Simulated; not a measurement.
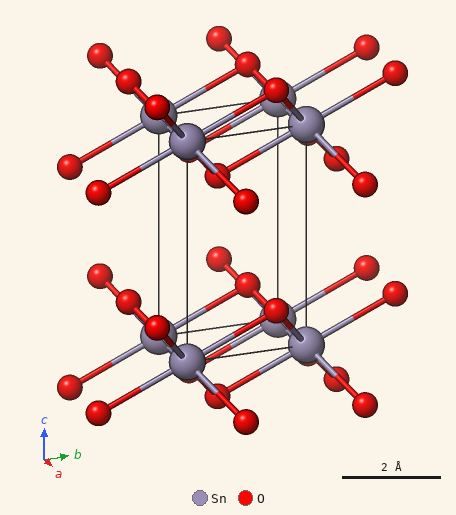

We look at a ball-and-stick model of the crystal slightly off an axis. Lines trace the edges of the conventional unit cell. Some neighbours outside the box are added. Cell: a = 3.22 Å, b = 3.22 Å, c = 4.59 Å, α = 90.00°, β = 90.00°, γ = 120.00°.

The initial geometry was a structure type filled with these elements by a generator (whether the compound takes this form wasn't checked). Earlier steps of the study may have refined or changed the cell and positions. A calculation with the program used it as input.

**Summary of the structure:**

The stoichiometry is SnO2. The structure has P-3m1 (No. 164) symmetry and a primitive hexagonal lattice. In terms of structure types, this is cadmium iodide (CdI₂, 1T) type. One cell contains 1 Sn, 2 O, 3 atoms in all. Around each Sn lie six O in a distorted octahedral arrangement at about 2.1 Å. O is coordinated by three Sn in a trigonal pyramidal arrangement at about 2.1 Å. The contacts within bonding distance build SnO2 layers parallel to (001).

Level of theory and settings: DFT r2SCAN, scalar-relativistic, plane waves, PAW, a 500 eV plane-wave basis, 12×12×6 k-points, Gaussian smearing of 0.02 eV, no spin polarisation.

**What is the electronic character?**

A semiconductor at this level, with a gap of 2.38 eV, indirect.

**How charged are the atoms, by the Bader scheme?**

Sn +2.49 e; O -1.25 e.

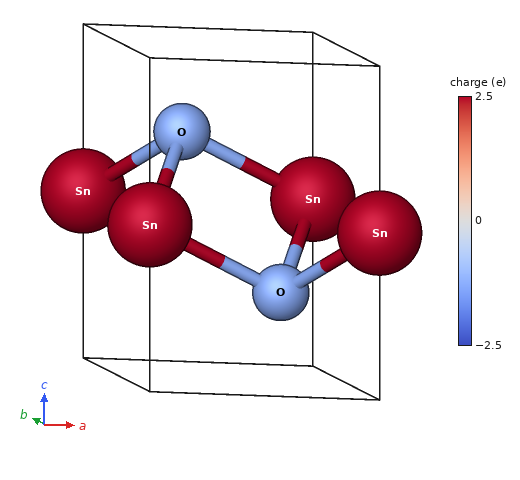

The atoms coloured by those charges. The run's cell of 3 atoms is drawn, so axes and origin can differ from the first picture.

**Is the structure relaxed at this level of theory?**

No. The largest force is 0.50 eV/Å, on O. The pressure is -4.6 GPa, so the cell would contract.

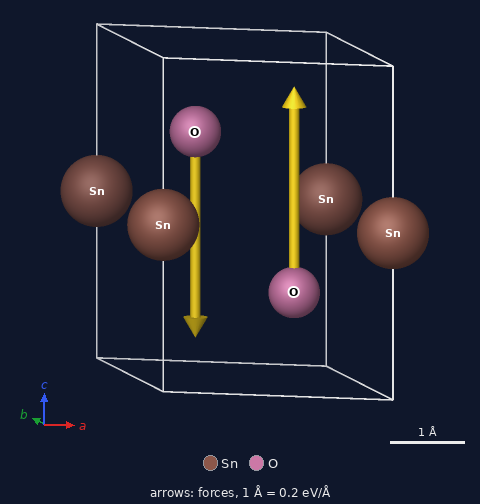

The forces as arrows. The run's cell of 3 atoms is drawn, so axes and origin can differ from the first picture.

Timing: the r2SCAN single point behind this (3 atoms in its input) took 54 s of wall time on one thread of Arm Neoverse V2, with a peak memory of 0.47 GiB. Command: `dft run input.yaml --threads 1 --pin off --max-ram 2048MiB --backend cpu --events-out ev --progress --plain --runs-dir out`. The host was shared with other jobs. The program was a development build.
